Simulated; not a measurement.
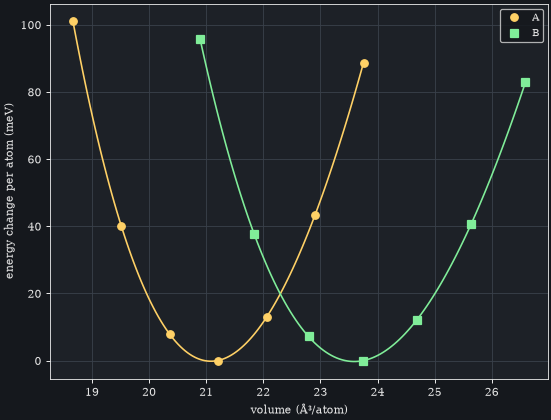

The figure compares two calculations of the energy against volume, each curve from its own zero. The first is for Zr, space group Im-3m (No. 229).

The cell holds 1 atom.

Method: plane-wave DFT, scalar-relativistic PAW made under PBE with cores redone for the functional, no dispersion; the given relaxed cell is scaled uniformly, energy at zero smearing counts from the unscaled cell, pressure at the given Fermi-Dirac smearing is positive in compression. Level: BLYP, no spin polarisation.

wave cutoff 420 eV; smearing width 0.1 eV; k mesh 14×14×14.

In the second, the level changes from BLYP to LDA, each curve being scaled from that level's own relaxed cell. The second calculation uses k mesh 21×21×21.

Which of A and B is the second calculation, and what did the change do?

Answer. A. The equilibrium volume falls from 23.59 to 21.08 Å³/atom (−11 %) and the bulk modulus rises from 83.5 to 99.4 GPa (+19 %). As usual, the local density approximation binds more tightly than this gradient-corrected functional.

V0 and the bulk modulus come from third-order Birch–Murnaghan fits.

Time and hardware: 14 timed runs behind this needed 0.91 to 3.5 s of wall time each (median 1.7 s), on 2 threads of Arm Neoverse V1 (where recorded). Some hosts were shared, and the program was a development build.
